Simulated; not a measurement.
**Two runs on Ba**

System: Ba (Im-3m, 1 atom in the cell).
Method of run A: DFT, PBE, all-electron LAPW, scalar-relativistic, no spin polarisation.

Text and figures count atoms from 1; the logs count them from 0 in places.

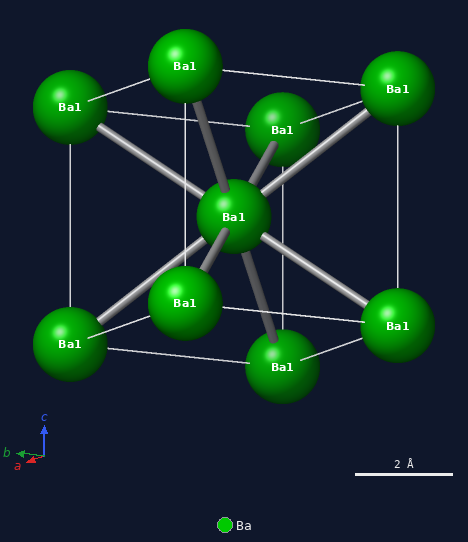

**Figure 1.** The input geometry (ball-and-stick view of the cell 2 times as large as that of the calculation, set on its symmetry axes, seen at an oblique angle; atoms are numbered from 1 in the order of the input). Near neighbours in the crystal (not all of them lie inside the picture): Ba has 8 Ba at 4.35 Å.

### Input, run A
```yaml
crystal:
  lattice:
    - [-2.5104485042, 2.5104485042, 2.5104485042]
    - [2.5104485042, -2.5104485042, 2.5104485042]
    - [2.5104485042, 2.5104485042, -2.5104485042]
  atoms:
    - { symbol: Ba, position: [0.0, 0.0, 0.0] }
kpoints:
  mp_grid: { grid: [14, 14, 14] }
scf:
  occupations: { method: fermi_dirac, width: 0.05 }
hamiltonian:
  xc: pbe
  pseudopotentials: { kind: all_electron, lapw: { basis_error: 0.0005 } }
output:
  forces: true
  stress: true
  eigenvalues: true
```

Launched with:
```bash
dft run input.yaml --threads 1 --pin off --max-ram 3072MiB --backend cpu --events-out ev --progress --plain --runs-dir out
```

Hardware: 1 thread of Arm Neoverse V2, 24 GiB of memory available, shared host.

### Output, shortened to warnings, some set-up lines, iterations and results (run A)
```
Basis set: ecut = 80.6355004463831 eV, 87 PW (Γ), exchange–correlation at level 2
Symmetry: 48 space group operations
k-points: 104 of 2744
Initial density: superposition of atomic densities (chi_scale 0.1, normalization cell)
[...]
SCF iter   1: F=—  HF=-221372.282441 eV  |F-HF|=—  |Δ(HF+E_count)|=         —  Δρ=2.08e-3  dr2=3.94e-3  ethr=1.96e-5  ⟨swp⟩=6.6  Hψ=11615  notcnv=0
SCF iter   2: F=—  HF=-221372.285882 eV  |F-HF|=—  |Δ(HF+E_count)|=   3.44e-3  Δρ=1.59e-3  dr2=2.46e-3  ethr=1.96e-5  ⟨swp⟩=2.0  Hψ=4821  notcnv=0
SCF iter   3: F=—  HF=-221372.288770 eV  |F-HF|=—  |Δ(HF+E_count)|=   2.89e-3  Δρ=6.79e-4  dr2=5.29e-4  ethr=1.23e-5  ⟨swp⟩=2.9  Hψ=4929  notcnv=0
SCF iter   4: F=—  HF=-221372.289037 eV  |F-HF|=—  |Δ(HF+E_count)|=   2.67e-4  Δρ=2.25e-4  dr2=7.10e-5  ethr=2.64e-6  ⟨swp⟩=2.5  Hψ=4871  notcnv=0
SCF iter   5: F=—  HF=-221372.289036 eV  |F-HF|=—  |Δ(HF+E_count)|=   1.17e-6  Δρ=7.76e-5  dr2=9.97e-6  ethr=3.55e-7  ⟨swp⟩=3.0  Hψ=4955  notcnv=0
SCF iter   6: F=—  HF=-221372.289036 eV  |F-HF|=—  |Δ(HF+E_count)|=   3.98e-7  Δρ=4.07e-5  dr2=2.44e-6  ethr=4.99e-8  ⟨swp⟩=2.0  Hψ=4819  notcnv=0
SCF iter   7: F=-221372.289037 eV  HF=-221372.289037 eV  |F-HF|=2.93e-8  |Δ(HF+E_count)|=   6.45e-7  Δρ=6.57e-6  dr2=5.21e-8  ethr=2.61e-10  ⟨swp⟩=2.0  Hψ=7768  notcnv=0
SCF 1 converged in 7 iterations: F = -221372.289037 eV  dr2 = 5.21e-8
SCF converged after 7 iterations
Free energy (F): -221372.289037 eV
Harris-Foulkes:  -221372.289037 eV  (|F-HF|=2.93e-8)
Internal energy: -221372.278847 eV  (E = F + TS)
E sigma→0 (E₀):  -221372.283942 eV
Entropy (-TS):   -0.010190 eV (-10.190 meV/atom)
Fermi energy:    7.620796 eV
--- Per-component energies (eV) ---
  E_band       = -838.152324
  E_kinetic    = 235876.882956
  E_xc         = -5392.481310
  E_electrostatic = -451856.680492  (all electrons and nuclei)
  E_smearing   = -0.010190  (= −TS)
  E_closure    = 0.000000  (closes the sum)
  E_atoms      = -221370.400070  (free atoms, spherical and without spin; not in F)
  Σ components = -221372.289037   (vs F -221372.289037, Δ=0.00e0)
  Basis errors (estimates in eV, not in F): energy 1.6e-4 per atom: plane waves 1.4e-4 (7.4e-5 summed), levels above the bands 9.0e-29, relativity 8.0e-9, radial functions 1.7e-5, core shells 3.1e-7; eigenvalues (radial functions only) 4.6e-7; not estimated: angular momenta, meshes, grids; target …
--- Forces (eV/Å), atoms counted from 1 ---
  atom   1  Ba     0.00000000     0.00000000    -0.00000000
  max |Σ_I F_I| component: 3.80e-32 eV/Å
--- Stress (GPa, compression-positive) ---
        0.001173      -0.000000       0.000000
       -0.000000       0.001173      -0.000000
        0.000000      -0.000000       0.001173
  P = ⅓ Tr σ = 0.0012 GPa (0.012 kbar)
```

For run B the input was changed thus:
```diff
+magnetization:
+  noncollinear: true
+  spin_orbit: true
```

How does run B compare with run A?

Spin–orbit coupling is switched on. The total energies belong to different models, so their difference says nothing on which is more stable or more accurate. The number of SCF iterations is the same. On the same kind of shared host run B took about 8.1 times as long.

### Output, shortened to warnings, some set-up lines, iterations and results (run B)
```
Basis set: ecut = 80.59599587704324 eV, 87 PW (Γ), exchange–correlation at level 2
Symmetry: 48 space group operations + 48 with time reversal
k-points: 104 of 2744
Initial density: superposition of atomic densities (chi_scale 0.1, normalization cell)
[...]
SCF iter   1: F=—  HF=-221474.989457 eV  |F-HF|=—  |Δ(HF+E_count)|=         —  Δρ=2.08e-3  dr2=3.96e-3  dr2_m=0.00e0 (ungated)  ethr=1.97e-5  |M|=0.00e0 ∫|m|=0.00e0 μB  …
SCF iter   2: F=—  HF=-221474.991627 eV  |F-HF|=—  |Δ(HF+E_count)|=   2.17e-3  Δρ=1.79e-3  dr2=3.02e-3  dr2_m=0.00e0 (ungated)  ethr=1.97e-5  |M|=0.00e0 ∫|m|=0.00e0 μB  …
SCF iter   3: F=—  HF=-221474.995670 eV  |F-HF|=—  |Δ(HF+E_count)|=   4.04e-3  Δρ=7.30e-4  dr2=6.06e-4  dr2_m=0.00e0 (ungated)  ethr=1.51e-5  |M|=0.00e0 ∫|m|=0.00e0 μB  …
SCF iter   4: F=—  HF=-221474.995974 eV  |F-HF|=—  |Δ(HF+E_count)|=   3.04e-4  Δρ=2.42e-4  dr2=8.19e-5  dr2_m=0.00e0 (ungated)  ethr=3.03e-6  |M|=0.00e0 ∫|m|=0.00e0 μB  …
SCF iter   5: F=—  HF=-221474.995985 eV  |F-HF|=—  |Δ(HF+E_count)|=   1.13e-5  Δρ=7.85e-5  dr2=1.02e-5  dr2_m=0.00e0 (ungated)  ethr=4.10e-7  |M|=0.00e0 ∫|m|=0.00e0 μB  …
SCF iter   6: F=—  HF=-221474.995986 eV  |F-HF|=—  |Δ(HF+E_count)|=   4.12e-7  Δρ=4.33e-5  dr2=2.75e-6  dr2_m=0.00e0 (ungated)  ethr=5.08e-8  |M|=0.00e0 ∫|m|=0.00e0 μB  …
SCF iter   7: F=-221474.995986 eV  HF=-221474.995986 eV  |F-HF|=3.50e-8  |Δ(HF+E_count)|=   7.26e-7  Δρ=6.49e-6  dr2=5.04e-8  dr2_m=0.00e0 (ungated)  ethr=2.53e-10  …
SCF 1 converged in 7 iterations: F = -221474.995986 eV  dr2 = 5.04e-8
SCF converged after 7 iterations
Magnetization: |M| = 0.0000 μB,  M = (+0.0000, +0.0000, +0.0000) μB
Absolute magnetization: 0.0000 μB (∫|m|)
  site 0: m = (+0.0000, +0.0000, +0.0000) μB, |m| = 0.0000 μB  (R = 2.17 Å)
Free energy (F): -221474.995986 eV
Harris-Foulkes:  -221474.995986 eV  (|F-HF|=3.50e-8)
Internal energy: -221474.985805 eV  (E = F + TS)
E sigma→0 (E₀):  -221474.990896 eV
Entropy (-TS):   -0.010181 eV (-10.181 meV/atom)
Fermi energy:    7.617146 eV
--- Per-component energies (eV) ---
  E_band       = -837.627819
  E_kinetic    = 236405.844622
  E_xc         = -5396.927237
  E_electrostatic = -452483.903190  (all electrons and nuclei)
  E_smearing   = -0.010181  (= −TS)
  E_closure    = 0.000000  (closes the sum)
  E_atoms      = -221473.101910  (free atoms, spherical and without spin; not in F)
  Σ components = -221474.995986   (vs F -221474.995986, Δ=0.00e0)
  Basis errors (estimates in eV, not in F): energy 1.6e-4 per atom: plane waves 1.4e-4 (7.5e-5 summed), levels above the bands 5.0e-29, relativity 4.4e-8, radial functions 1.7e-5, core shells 3.4e-7; eigenvalues (radial functions only) 4.7e-7; not estimated: angular momenta, meshes, grids; target …
--- Forces (eV/Å), atoms counted from 1 ---
  atom   1  Ba    -0.00000000    -0.00000000     0.00000000
  max |Σ_I F_I| component: 4.23e-29 eV/Å
--- Stress (GPa, compression-positive) ---
       -0.002729      -0.000000       0.000000
       -0.000000      -0.002729       0.000000
        0.000000       0.000000      -0.002729
  P = ⅓ Tr σ = -0.0027 GPa (-0.027 kbar)
```

### The two runs side by side

| quantity | run A | run B |
| --- | --- | --- |
| outcome | converged | converged |
| free energy per atom (eV) | −221372.2890 | −221474.9960 |
| energy per atom, smearing taken to zero (eV) | −221372.2839 | −221474.9909 |
| pressure (GPa) | 0.00 | 0.00 |
| largest force (eV/Å) | 0.000 | 0.000 |
| SCF iterations | 7 | 7 |
| irreducible k-points | 104 | 104 |
| plane waves at Γ | 87 | 87 |
| net moment of the cell (μB) | – | 0.00 |
| absolute moment of the cell (μB) | – | 0.00 |
| wall time (shared host) | 5.5 s | 45 s |
